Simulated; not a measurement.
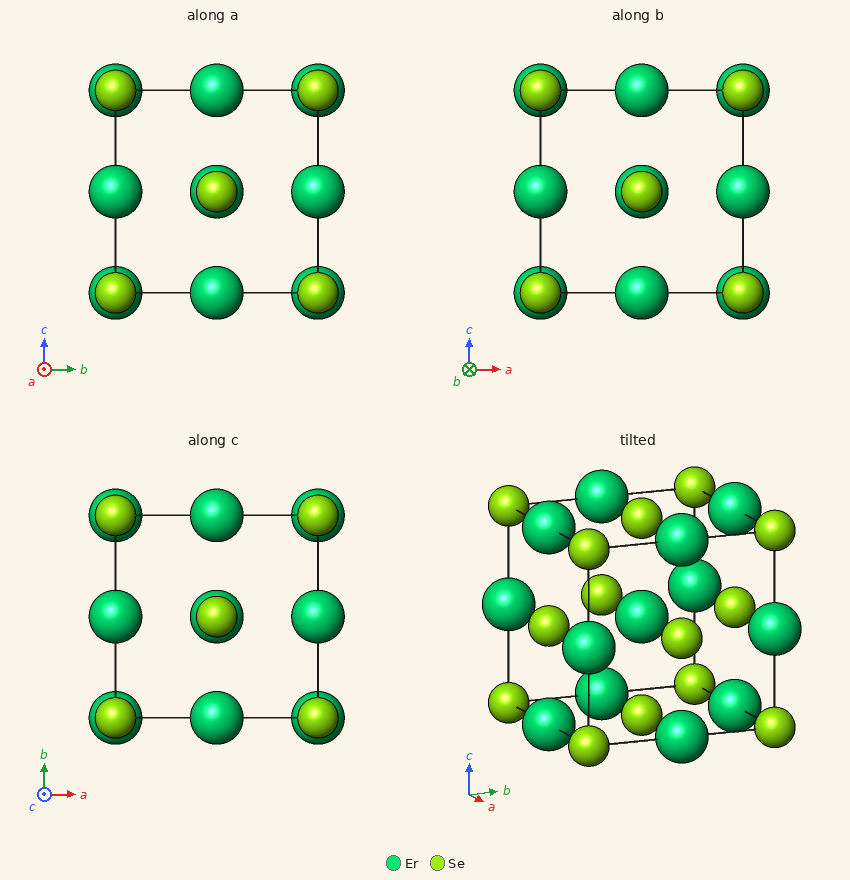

View along the a axis, along the b axis, along the c axis and slightly off an axis, drawn as a spheres-only model. Lines trace the edges of the conventional unit cell.

Lattice parameters: a = 5.8780 Å, b = 5.8780 Å, c = 5.8780 Å, α = 90.000°, β = 90.000°, γ = 90.000°.

Question: Express the structure as a CIF with its space group and independent sites.

Answer:
```cif
data_structure
_symmetry_space_group_name_H-M 'F m -3 m'
_symmetry_Int_Tables_number 225
_cell_length_a 5.8780
_cell_length_b 5.8780
_cell_length_c 5.8780
_cell_angle_alpha 90.000
_cell_angle_beta 90.000
_cell_angle_gamma 90.000
_cell_volume 203.09
loop_
_atom_site_label
_atom_site_type_symbol
_atom_site_symmetry_multiplicity
_atom_site_Wyckoff_symbol
_atom_site_fract_x
_atom_site_fract_y
_atom_site_fract_z
_atom_site_occupancy
Er1 Er 4 b 0.5000 0.0000 0.0000 1
Se1 Se 4 a 0.0000 0.0000 0.0000 1
```

It derives from a structure type filled with these elements by a generator (whether the compound takes this form wasn't checked). The cell was then strained or its atoms displaced on purpose. The program was used for an electronic-structure calculation on it.

The PBE single point behind this (2 atoms in its input) took 52 s of wall time on 2 threads of Arm Neoverse V2, with a peak memory of 0.57 GiB. The command was `dft run input.yaml --threads 2 --pin off --max-ram 2662MiB --backend cpu --events-out ev --progress --plain --runs-dir out`. The host was shared, and the program was a development build.
